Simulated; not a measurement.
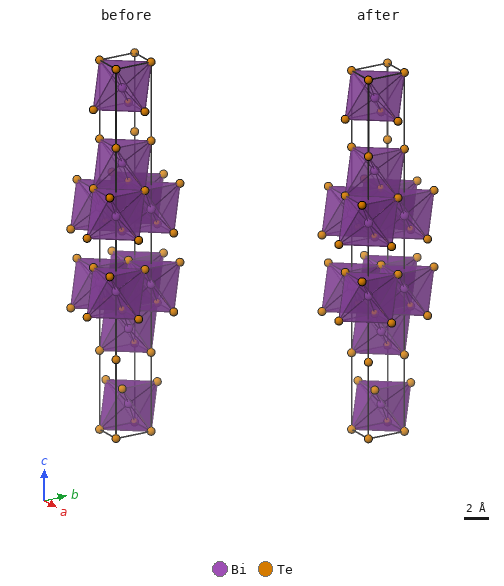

Left: crystalline Bi2Te3 (built on the tetradymite type). Right: the same structure after one change, at the same scale. The picture is a polyhedral view of the conventional cell (3 times the calculation's cell), seen slightly off an axis. Lengths and directions refer to the drawn axes.

All numbers below come from DFT, HSE06, plane waves, PAW. (plane-wave cutoff 420 eV; k-point mesh 4 × 4 × 4; occupations fixed; no spin polarisation)

Question: Which change leads from the left to the right?

Answer: The cell is strained by −2.8 % along c and +2.5 % across it (volume +2.1 %) and atoms are displaced by 0.01 Å relative to the cell. No relaxation follows.

Question: What does the change do?

Answer: It costs 8.8 meV per atom. Pressure: 0.0 GPa before, −1.1 GPa after. The principal stresses (compression positive) are 0.0 GPa along c and −1.6 GPa across it. The largest forces, 0.14 eV/Å, act on 2 Te atoms of the calculation's cell. The band gap: 0.84 eV before, 0.61 eV after. Some distances before and after: Bi–Te 3.061 → 3.086 Å, Bi–Te 3.254 → 3.275 Å. The space group stays R-3m (No. 166).

Limits of the set-up: without a dispersion correction the spacing of layers or molecules that only dispersion holds together is unreliable.

Of two timed runs behind this (HSE06 single point; inputs of 5 atoms), the shorter took 2.6 min of wall time and the longer 2.7 min, on 4 threads of Arm Neoverse V2. Launch command: `dft run input.yaml --threads 4 --pin off --max-ram 4608MiB --backend cpu --events-out ev --progress --plain --runs-dir out`. The hosts were shared with other jobs. The program was a development build.
